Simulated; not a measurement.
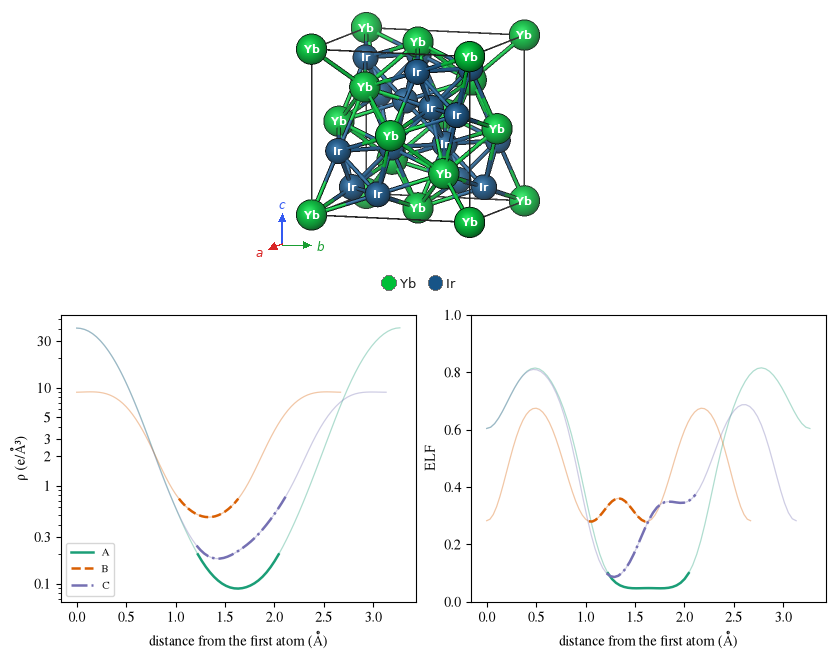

The picture shows: YbIr₂. Valence charge density (pseudo) and ELF along straight lines between neighbouring atoms. Thin, pale parts lie inside the atomic spheres. The structure is drawn too.

Space group Fd-3m; a generated structure, not necessarily the stable one; built by placing these elements on a known structure type; computed without spin polarisation; no Hubbard U on the f states and no spin–orbit coupling.

All numbers below come from an electronic-structure code, DFT PBE, scalar-relativistic, plane waves, PAW.

The density is the valence pseudo-density of a PAW calculation; it isn't the true density close to the nuclei.

```
CELL_PARAMETERS angstrom
7.55058 0.00000 0.00000
0.00000 7.55058 0.00000
0.00000 0.00000 7.55058
ATOMIC_POSITIONS crystal
Yb 0.25000 0.75000 0.75000
Yb 0.75000 0.25000 0.75000
Yb 0.75000 0.75000 0.25000
Yb 0.25000 0.25000 0.25000
Yb 0.00000 0.50000 0.50000
Yb 0.50000 0.00000 0.50000
Yb 0.50000 0.50000 0.00000
Yb 0.00000 0.00000 0.00000
Ir 0.62500 0.12500 0.12500
Ir 0.12500 0.62500 0.12500
Ir 0.12500 0.12500 0.62500
Ir 0.62500 0.62500 0.62500
Ir 0.62500 0.37500 0.37500
Ir 0.12500 0.87500 0.37500
Ir 0.12500 0.37500 0.87500
Ir 0.62500 0.87500 0.87500
Ir 0.87500 0.12500 0.37500
Ir 0.37500 0.62500 0.37500
Ir 0.37500 0.12500 0.87500
Ir 0.87500 0.62500 0.87500
Ir 0.87500 0.37500 0.12500
Ir 0.37500 0.87500 0.12500
Ir 0.37500 0.37500 0.62500
Ir 0.87500 0.87500 0.62500
```

Which curve belongs to which contact (Ir–Ir, Yb–Ir and Yb–Yb)? The first atom named is at distance zero.

Answer. Curve A: Yb–Yb (3.27 Å): ρ at the midpoint is about 0.09 e/Å³; the ELF is about 0.05 at the midpoint; no localised pair shows between them. Curve B: Ir–Ir (2.67 Å): the density is about 0.48 e/Å³ at the midpoint; the ELF is about 0.35 at the midpoint. Curve C: Yb–Ir (3.13 Å): ρ at the midpoint is about 0.2 e/Å³; the ELF is about 0.25 at the midpoint; no localised pair shows between them.

Run time: the PBE single point behind this (24 atoms in its input) took 11 s of wall time on 8 threads of Arm Neoverse V1, with a peak memory of 2.2 GiB. Launch command: `dft run input.yaml --threads 8 --pin off --max-ram 14336MiB --backend cpu --events-out ev --progress --plain --runs-dir out`. The host was shared with other jobs. The program was a development build.
